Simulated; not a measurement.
Tm, as given below.

```cif
data_structure
_symmetry_space_group_name_H-M 'Fm-3m'
_symmetry_Int_Tables_number 225
_cell_length_a 4.9411
_cell_length_b 4.9411
_cell_length_c 4.9411
_cell_angle_alpha 90.000
_cell_angle_beta 90.000
_cell_angle_gamma 90.000
_cell_volume 120.63
loop_
_atom_site_label
_atom_site_type_symbol
_atom_site_symmetry_multiplicity
_atom_site_Wyckoff_symbol
_atom_site_fract_x
_atom_site_fract_y
_atom_site_fract_z
_atom_site_occupancy
Tm1 Tm 4 a 0.00000 0.00000 0.00000 1
```

It is based on the input geometry of an electronic-structure calculation (not necessarily at equilibrium); the starting structure was generated, so it need not be a known form of this composition.

### Where will the first 2 clear peaks of its X-ray PDF lie (peak width σ = 0.12 Å), and from which pairs do they come?

1. 3.49 Å: Tm–Tm at 3.49 Å
2. 4.94 Å: Tm–Tm at 4.94 Å

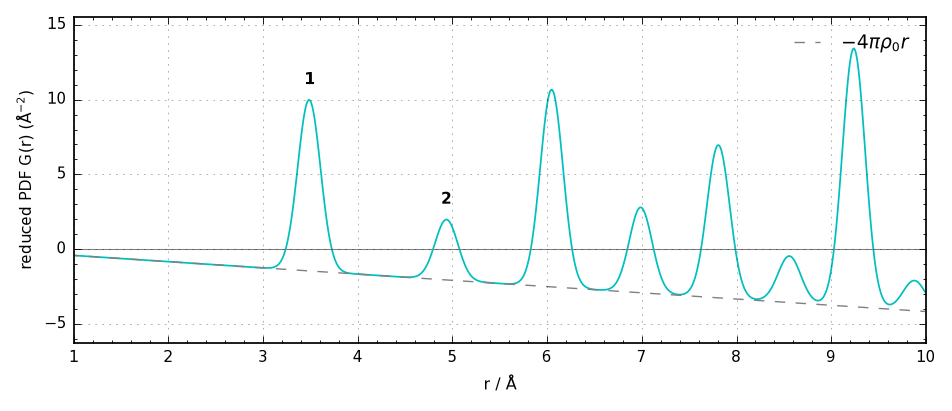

The curve is a calculated X-ray PDF: distances of the static structure, each pair weighted by the product of the atomic numbers (X-ray weights at Q = 0), broadened by Gaussians with σ = 0.12 Å. There is no Q-range truncation.

Run time: the PBE+U single point behind this needed 2.3 s (wall time) on 4 threads (processor not recorded). The program was a development build.
